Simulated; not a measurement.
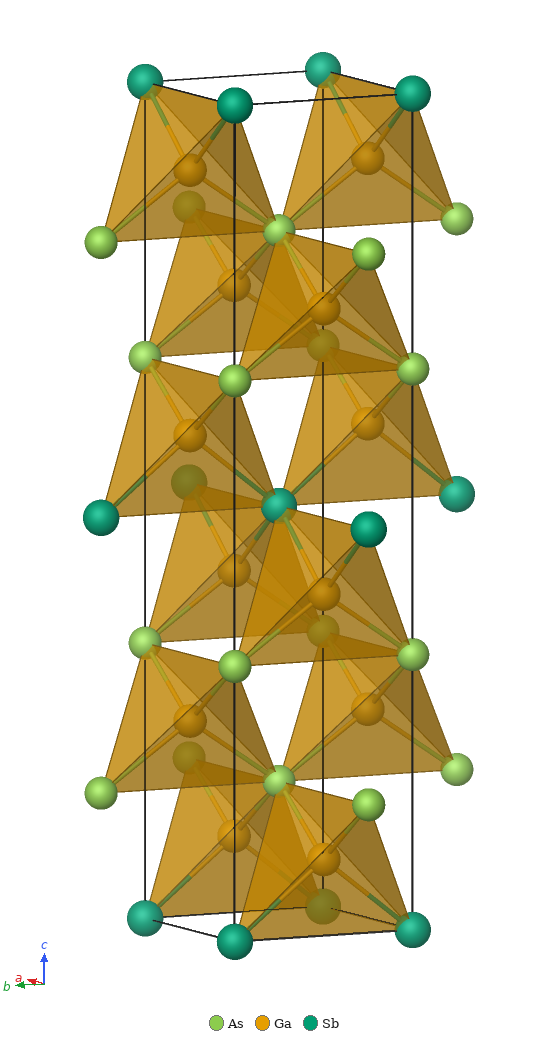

Drawn in the polyhedral manner and seen from a general direction. The outline marks the conventional unit cell. Some atoms of the next cells are drawn as well.

Ga$_{3}$SbAs$_{2}$, space group I-4m2 (No. 119), a = 4.12 Å, b = 4.12 Å, c = 17.46 Å, α = 90.00°, β = 90.00°, γ = 90.00°.

Level of theory and settings: unnamed code, difference of finished runs, DFT, HSE06, plane waves, PAW, E_cut = 420 eV.

Is the electronic structure metallic or gapped?

Answer. A semiconductor at this level, with a gap of 0.81 eV.

The structure comes from a structure type filled with these elements by a generator (whether the compound takes this form wasn't checked). Earlier steps of the study, as a rule a relaxation of our own, may have changed the cell and positions, so they can lie some per cent off the listed ones. The program was used for an electronic-structure calculation on it.
